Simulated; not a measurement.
Single-point calculation, with input and output: Th

- system: Th (defect cell, 7 atoms in the cell)
- method: DFT PBE, scalar-relativistic, plane waves, PAW, no spin polarisation

Figures and captions count atoms from 1; the log counts them from 0 in places.

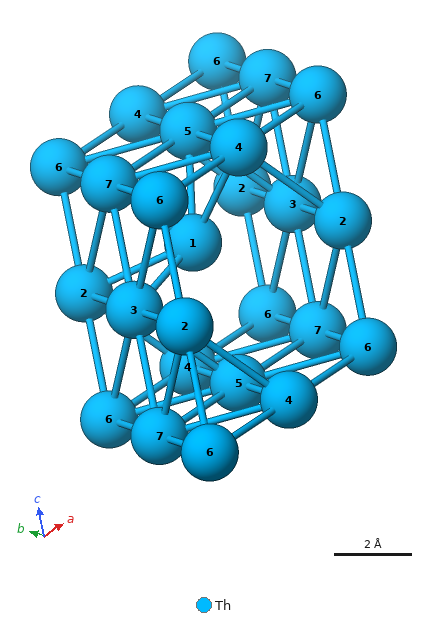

**Figure 1.** The structure as given in the input (ball-and-stick view of the cell of the calculation, seen slightly off an axis; atoms are numbered from 1 in the order of the input). Near neighbours in the crystal (not all of them lie inside the picture): Th has 5 Th at 2.87 to 3.27 Å; Th has 9 Th at 3.27 to 3.57 Å; Th has 10 Th at 3.57 Å; Th has 11 Th at 2.87 to 3.57 Å.

Summary

| quantity | value |
| --- | --- |
| outcome | converged |
| electrons treated | 84 |
| free energy | −92632.4313 eV |
| Fermi energy | 13.328 eV |
| gap on the k-point mesh | none (metallic) |
| pressure | −0.68 GPa |
| largest force (length of the vector) | 3.266 eV/Å |
| hardware | 4 threads of Arm Neoverse V1, 24 GiB of memory available, shared host |
| wall time | 23 s (CPU time 91 s) |
| peak memory | 0.86 GiB |

Notes

Spin–orbit coupling is left out, which matters for Th.

The input
```yaml
crystal:
  lattice:
    - [0.0, 5.0429274402, -5.0429274402]
    - [5.0429274402, 5.0429274402, 0.0]
    - [5.0429274402, 0.0, -5.0429274402]
  atoms:
    - { symbol: Th, position: [0.4018477357, 0.5, 0.5981522643] }
    - { symbol: Th, position: [0.0, 0.0, 0.5] }
    - { symbol: Th, position: [0.0, 0.5, 0.5] }
    - { symbol: Th, position: [0.5, 0.0, 0.0] }
    - { symbol: Th, position: [0.5, 0.5, 0.0] }
    - { symbol: Th, position: [0.0, 0.0, 0.0] }
    - { symbol: Th, position: [0.0, 0.5, 0.0] }
basis:
  ecutwfc: 420
kpoints:
  mp_grid: { grid: [6, 6, 6] }
hamiltonian:
  xc: pbe
scf:
  occupations: { method: gaussian, width: 0.15 }
output:
  forces: true
  stress: true
  eigenvalues: true
  write_density: true
  write_potential: true
  elf: true
  volumetric_format: npy
```

Run as:
```bash
dft run input.yaml --threads 4 --pin off --max-ram 10240MiB --backend cpu --events-out ev --progress --plain --runs-dir out
```

The program's output
```
Engine: dft, aarch64-unknown-linux-gnu
Pseudopotentials: kind: paw
Pseudopotential: Th, paw, valence charge 12, recommended cutoff 420 eV (normal), Th.paw
Functional definition: PBE
  parameter kappa = 0.804
  parameter beta = 0.06672455060314922
  exchange = pbe_x(kappa = kappa, mu = beta*pi^2/3)
  correlation = pbe_c(beta = beta)
Crystal: 7 atoms, lattice volume = 256.495 Å³
Basis set: ecut = 420 eV, 5029 PW (Γ), exchange–correlation on 96×96×96 points (8 copies of the dense FFT grid, shifted against one another)
Bands: 51, of which v1, the nominal top of the filled ones, is band 42 counted from 1 (41 counted from 0)
Symmetry: 4 space group operations
Space group: Imm2 (ITA 44), of the structure as read, at distance tolerance 6.4e-5 Å
k-points: 46 of 216 (time reversal used)
Non-local potential: Th, projectors of the file, l = 0: 3, l = 1: 2, l = 2: 2, l = 3: 3
PAW form: soft (Blöchl's): semilocal exchange-correlation on the pseudo side does not see the compensation charge
PAW one-centre angular grid: Th, 590 points (default); XC on 64 Gauss nodes
Initial density: superposition of atomic densities (neutral atoms: chi_scale 0, normalization atom), corrected by the library's trained network
Initial wavefunctions: pseudopotential atomic-orbital guess
Functional: x = pbe(κ = 0.804, μ = 0.2195149727645171), c = pbe(β = 0.06672455060314922)
SCF iter   1: F=—  HF=-92632.494841 eV  |F-HF|=—  |Δ(HF+E_count)|=         —  Δρ=7.32e-3  dr2=5.30e-1  ethr=1.77e-3  ⟨swp⟩=4.6  Hψ=10935  notcnv=0
preconditioner: auto → Kerker (q_TF=auto, 2.265 Å⁻¹)  [metal: Δε(μ)=0.011 eV  Ē_g=11.688 eV  σ=0.150 eV  W_gap=0.04  n_scr=58 (ndim 8)  ℏωp=19.4 eV  f_vac=0.001  D(μ)=11.52/eV (n_scr^D=112)]
SCF iter   2: F=—  HF=-92632.439607 eV  |F-HF|=—  |Δ(HF+E_count)|=   5.52e-2  Δρ=3.52e-3  dr2=8.53e-2  ethr=6.31e-4  ⟨swp⟩=3.0  Hψ=3427  notcnv=0  defer=29
SCF iter   3: F=—  HF=-92632.432705 eV  |F-HF|=—  |Δ(HF+E_count)|=   6.90e-3  Δρ=1.20e-3  dr2=8.06e-3  ethr=1.02e-4  ⟨swp⟩=2.0  Hψ=2812  notcnv=0  defer=29
SCF iter   4: F=—  HF=-92632.431665 eV  |F-HF|=—  |Δ(HF+E_count)|=   1.04e-3  Δρ=3.62e-4  dr2=1.58e-3  ethr=9.59e-6  ⟨swp⟩=2.1  Hψ=3015  notcnv=0  defer=29
SCF iter   5: F=—  HF=-92632.431491 eV  |F-HF|=—  |Δ(HF+E_count)|=   1.74e-4  Δρ=1.50e-4  dr2=2.20e-4  ethr=1.89e-6  ⟨swp⟩=2.0  Hψ=3009  notcnv=0  defer=29
SCF iter   6: F=—  HF=-92632.431472 eV  |F-HF|=—  |Δ(HF+E_count)|=   1.87e-5  Δρ=7.98e-5  dr2=6.51e-5  ethr=2.62e-7  ⟨swp⟩=2.0  Hψ=2966  notcnv=0  defer=29
SCF iter   7: F=—  HF=-92632.431309 eV  |F-HF|=—  |Δ(HF+E_count)|=   1.63e-4  Δρ=2.86e-5  dr2=7.25e-6  ethr=7.75e-8  ⟨swp⟩=2.0  Hψ=2985  notcnv=0  defer=30
SCF iter   8: F=—  HF=-92632.431310 eV  |F-HF|=—  |Δ(HF+E_count)|=   7.23e-7  Δρ=1.19e-5  dr2=1.26e-6  ethr=8.64e-9  ⟨swp⟩=2.0  Hψ=2978  notcnv=0  defer=30
SCF iter   9: F=-92632.431310 eV  HF=-92632.431310 eV  |F-HF|=7.65e-9  |Δ(HF+E_count)|=   1.20e-7  Δρ=3.78e-6  dr2=7.56e-8  ethr=1.19e-10  ⟨swp⟩=23.0  Hψ=22647  notcnv=0
SCF 1 converged in 9 iterations: F = -92632.431310 eV  dr2 = 7.56e-8
  greatest PAW one-centre occupation: 0.980 electrons in one spin orbital (limit 2), on the Th atom at site 5 (counted from 0), in its partial waves of l = 0
```

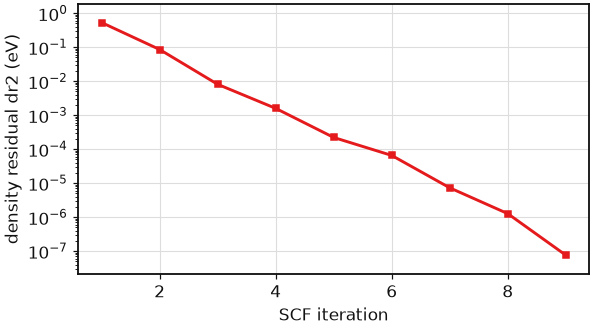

**Figure 2.** Convergence of the self-consistent field: density residual dr2 against the SCF iteration. The residual falls at every step.

```
SCF converged after 9 iterations
Free energy (F): -92632.431310 eV
Harris-Foulkes:  -92632.431310 eV  (|F-HF|=7.65e-9)
Internal energy: -92632.303061 eV  (E = F + TS)
E sigma→0 (E₀):  -92632.367186 eV
Entropy (-TS):   -0.128249 eV (-18.321 meV/atom)
Fermi energy:    13.327601 eV
--- Per-component energies (eV) ---
  E_band       = -199.189527
  E_kinetic    = 1573.240998
  E_local      = -3083.578116  (includes V_loc(G=0)·N_el)
  E_nonlocal   = 1112.804684
  E_hartree    = 879.927317
  E_xc         = -2714.398307
  E_vxc        = -1234.674148  (∫ρ·V_xc dr)
  E_paw        = -84343.082743  (= ΣΔE_a)
  E_vpaw       = -326.835800  (= ΣTr[D̂ρ^β])
  E_aug_tail   = -0.000004  (compensation charges beyond the density's cutoff)
  E_ewald      = -6057.216890
  E_smearing   = -0.128249  (= −TS)
  E_closure    = 0.000000  (closes the sum)
  Σ components = -92632.431310   (vs F -92632.431310, Δ=0.00e0)
--- Forces (eV/Å), atoms counted from 1 ---
  atom   1  Th    -2.30956981     2.30956981     0.00000000
  atom   2  Th     0.61369913     0.01386559     0.64038583
  atom   3  Th    -0.01386559    -0.61369913     0.64038583
  atom   4  Th    -0.01386559    -0.61369913    -0.64038583
  atom   5  Th     0.61369913     0.01386559    -0.64038583
  atom   6  Th    -0.20632757     0.20632757     0.00000000
  atom   7  Th     1.31619360    -1.31619360     0.00000000
  max |Σ_I F_I| component: 3.67e-5 eV/Å
--- Stress (GPa, compression-positive) ---
       -0.697538      -1.230936       0.000000
       -1.230936      -0.697538       0.000000
        0.000000      -0.000000      -0.631891
  P = ⅓ Tr σ = -0.6757 GPa (-6.757 kbar)
--- Band table (eV; the first three rows and the last of 46) ---
  k-point 0: bands = ["-26.3474", "-26.1803", "-26.1796", "-26.1192", "-26.1048", "-25.9592", "-25.5560", "-5.8257", "-5.5759", "-5.3602", "-5.3484", "-4.9141", "-4.8798", "-4.8676", "-4.1186", "-4.0122", "-3.9806", "-3.7121", "-3.5460", "-3.5141", "-3.4399", "-3.4269", "-3.3809", "-3.2596", "-3.2109", "-3.0321", "-2.9910", "-2.4226", "8.9406", "10.3544", "10.5534", "10.6299", "10.6392", "10.8665", "10.9771", "11.2410", "11.7586", "11.9556", "12.0535", "13.6532", "13.6536", "13.6814", "13.9632", "14.0119", "14.0500", "14.1600", "14.2339", "14.3820", "14.3985", "14.5540", "14.8844"]
  k-point 1: bands = ["-26.3362", "-26.1879", "-26.1747", "-26.1202", "-26.1099", "-25.9623", "-25.5563", "-5.7778", "-5.5245", "-5.2895", "-5.2738", "-4.8730", "-4.8516", "-4.8085", "-4.1770", "-4.0703", "-3.9352", "-3.7923", "-3.5764", "-3.5629", "-3.5272", "-3.4659", "-3.4459", "-3.2662", "-3.2225", "-3.0485", "-3.0451", "-2.4597", "9.2189", "10.4378", "10.7433", "10.7674", "10.8404", "11.0350", "11.1887", "11.4085", "11.8334", "12.1370", "12.2405", "13.1904", "13.5134", "13.5763", "13.9069", "13.9572", "13.9645", "14.2053", "14.3993", "14.4293", "14.5525", "14.7454", "14.8552"]
  k-point 2: bands = ["-26.3073", "-26.2108", "-26.1612", "-26.1238", "-26.1212", "-25.9685", "-25.5568", "-5.6736", "-5.4041", "-5.1495", "-5.0902", "-4.8109", "-4.6944", "-4.6574", "-4.2909", "-4.1664", "-3.9976", "-3.8949", "-3.8325", "-3.7715", "-3.5843", "-3.5630", "-3.4978", "-3.2759", "-3.2315", "-3.1608", "-3.0773", "-2.5117", "9.8683", "10.6193", "10.9874", "11.0420", "11.2160", "11.6737", "11.7353", "11.8446", "12.2000", "12.5825", "12.6170", "12.8753", "13.2417", "13.3179", "13.4036", "13.9756", "14.1214", "14.2610", "14.3204", "14.3522", "14.4960", "14.5726", "14.5945"]
  k-point 45: bands = ["-26.2583", "-26.2174", "-26.1808", "-26.1513", "-26.1040", "-25.9868", "-25.5531", "-5.5326", "-5.0818", "-4.8793", "-4.8338", "-4.7125", "-4.6883", "-4.4673", "-4.4042", "-4.3562", "-4.1869", "-4.1679", "-4.1098", "-3.8395", "-3.6551", "-3.6424", "-3.5657", "-3.4311", "-3.3244", "-3.2350", "-3.1324", "-2.4484", "10.8297", "11.2881", "11.6093", "11.6552", "11.8162", "12.0005", "12.2290", "12.4544", "12.6768", "12.7063", "13.1081", "13.2601", "13.2702", "13.3382", "13.4322", "13.5363", "13.5811", "13.6391", "13.6392", "13.7488", "13.9791", "14.0114", "14.2202"]
```

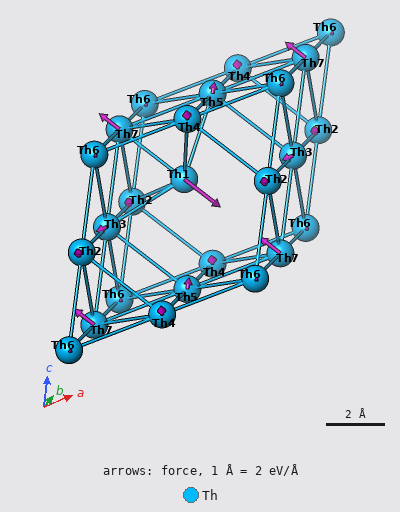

**Figure 3.** Forces on the atoms as pink arrows (ball-and-stick view of the cell of the calculation, seen slightly off an axis; atoms are numbered from 1 in the order of the input). The largest act on Th1 (3.27 eV/Å); Th7 (1.86 eV/Å). The geometry is not a stationary point of this energy.

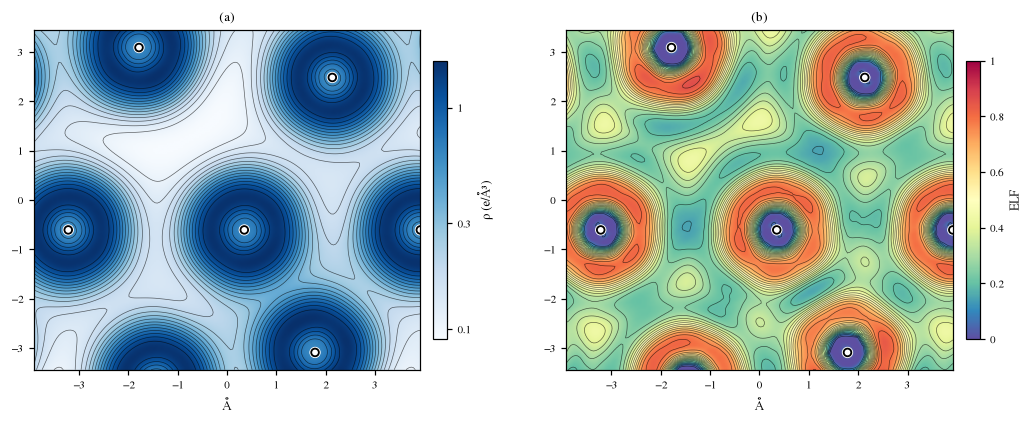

**Figure 4.** (a) valence charge density (pseudo); (b) electron localisation function on the (010) plane of the calculation cell. Circles mark the nuclei in the plane (Th). The section cuts through Th sites. Th–Th (2.87 Å): ρ is about 0.4 e/Å³ halfway; the ELF is about 0.15 at the midpoint; no localised pair between them. Th–Th (3.27 Å): ρ at the midpoint is about 0.24 e/Å³; the ELF is about 0.20 at the midpoint (no localised pair between them). Away from the nuclei the density in this plane falls to 0.09 e/Å³ at its lowest. The strong features right at Th lie inside the PAW spheres (semicore, d or f shells) and say nothing about bonding. Core electrons are frozen (PAW), so the fields are smoothed inside the atomic spheres.

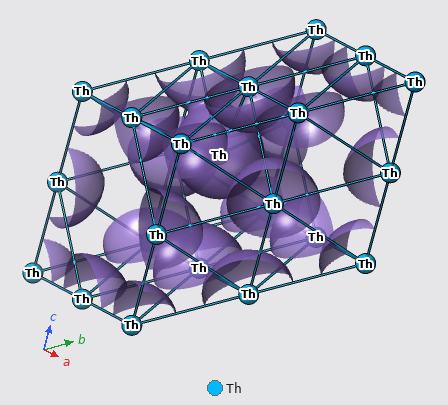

**Figure 5.** Isosurface of the valence electron density at 0.3 e/Å³ (purple), seen slightly off an axis. Sticks mark near contacts. The outline is the calculation cell. At this value the density breaks into separate islands; it holds about 70 % of the electrons treated as valence (semicore included). It is pinched off along the Th–Th (3.27 Å) contacts. On the grid the lowest density along these lines, outside the cores, is 0.4 e/Å³ (Th–Th, 2.87 Å) and 0.24 e/Å³ (Th–Th, 3.27 Å).
